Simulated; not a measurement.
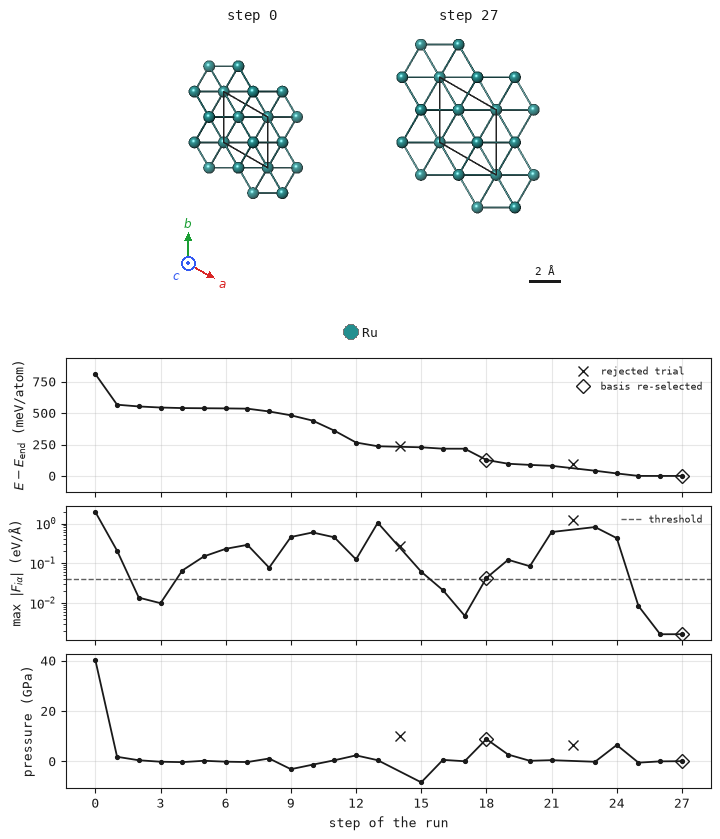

First and last geometry of a relaxation of a crystal of Ru (built on the Sb_166 type) (coarse preliminary run), with the history of the run. A ball-and-stick model of the conventional cell (3 times the calculation's cell), seen along the c axis. Lengths and directions refer to the drawn axes.

Case: Sb type (R-3m, No. 166).

Computed with DFT PBE, scalar-relativistic, plane waves, PAW.

The input:
```yaml
crystal:
  lattice:
    - [1.6805794631, 0.9702830054, 2.9257363241]
    - [-1.6805794631, 0.9702830054, 2.9257363241]
    - [0.0, -1.9405660108, 2.9257363241]
  atoms:
    - { symbol: Ru, position: [0.23364, 0.23364, 0.23364] }
    - { symbol: Ru, position: [0.76636, 0.76636, 0.76636] }
basis:
  ecutwfc: 420
kpoints:
  mp_grid: { grid: [6, 6, 6] }
hamiltonian:
  xc: pbe
scf:
  occupations: { method: gaussian, width: 0.1 }
  lower_state_search: "off"
output:
  forces: true
  stress: true
  eigenvalues: true
relax:
  adjacent_minimum: "off"
  f_tol: 0.04
  max_steps: 70
  cell: { stress_tol: 0.4 }
```

Q: Did the run converge, and what did it change?

A: It converged. The largest moves relative to the cell, 0.086 Å, are those of Ru1 and Ru2. Ru2 goes along −c. Cell: a = b 3.361 → 4.313 Å (+28.3 %), c 8.777 → 5.290 Å (−39.7 %). Volume −0.7 %. Among the contacts that change: Ru1–Ru2 4.676 → 2.645 Å, Ru1–Ru2 (another image) 4.101 → 2.644 Å, Ru1–Ru2 (another image) 2.269 → 2.642 Å, Ru1–Ru2 (another image) 2.613 → 2.642 Å. New near contacts form: Ru1–Ru2 (4.10 → 2.64 Å), Ru1–Ru2 (4.68 → 2.65 Å). Among the angles between lasting bonds that change: Ru2–Ru1–Ru2 80.1° → 109.4°, Ru2–Ru1–Ru2 91.7° → 70.6°, Ru2–Ru1–Ru2 95.6° → 109.5°. The space group (tolerance 0.01 Å) goes from R-3m (No. 166) to Im-3m (No. 229). Over 23 accepted moves (27 points after the start) the energy falls by 811 meV per atom. The largest force component goes from 2 to 0.0016 eV/Å. Pressure: 40.27 GPa at the start and 0.09 GPa at the end. The line search rejected the trial steps at points 14, 22 of the run, counted from 0. The SCF was repeated twice at an unchanged geometry on a basis and grid sized afresh for the cell, which shifted the energy by 89.6 meV per atom at most.

Timing: the PBE cell relaxation behind this (2 atoms in its input) took 14 s on one thread (processor not recorded). The program was a development build.
